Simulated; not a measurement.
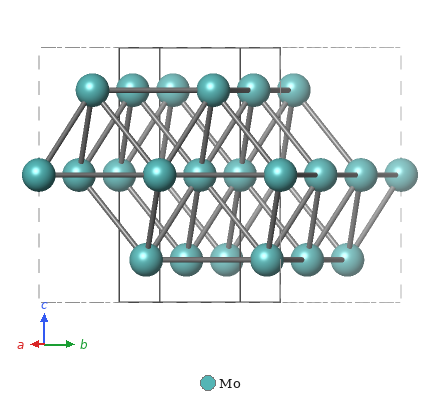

Mo (R-3m, No. 166): coordinates from a relaxation with DFT PBEsol, scalar-relativistic, plane waves, PAW; the starting structure was generated, so it need not be a known form of this composition.

```yaml
crystal:
  lattice:
    - [2.97463, 0.00000, 0.00000]
    - [-1.48731, 2.57610, 0.00000]
    - [0.00000, 0.00000, 6.15570]
  atoms:
    - { symbol: Mo, position: [0.33333, 0.66667, 0.16667] }
    - { symbol: Mo, position: [0.00000, 0.00000, 0.50000] }
    - { symbol: Mo, position: [0.66667, 0.33333, 0.83333] }
```

What will a Z-contrast image along [310] show? The image is simulated as a sum over atoms of Z^1.7, blurred by a 0.57 Å probe (no channelling). The display is stretched by a gamma of 0.8; percentages refer to the linear signal.

The columns repeat on an oblique net of 0.97 × 2.08 Å with an angle of 99° (plane group p2). All columns are alike (Mo). The shortest distance between visible columns is 0.97 Å in projection. Along the beam the structure repeats every 7.87 Å (by the cell; the image doesn't show it).

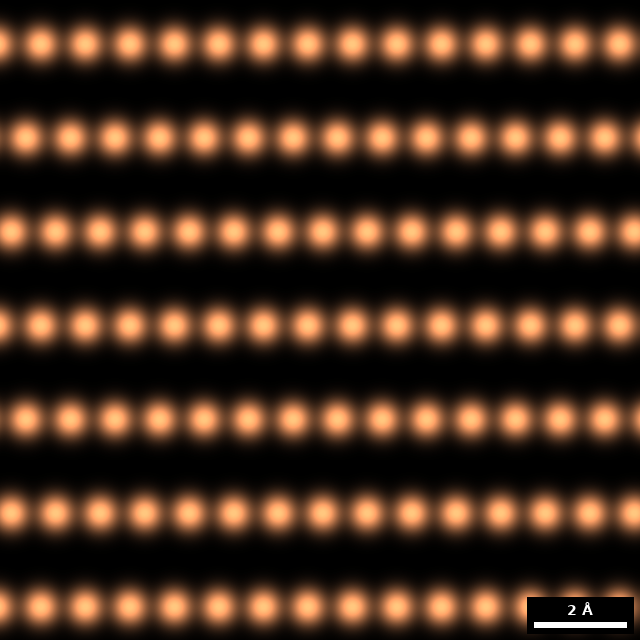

The simulated image.

Run time: the PBEsol cell relaxation behind this took 12 s on one thread (processor not recorded). The program was a development build.
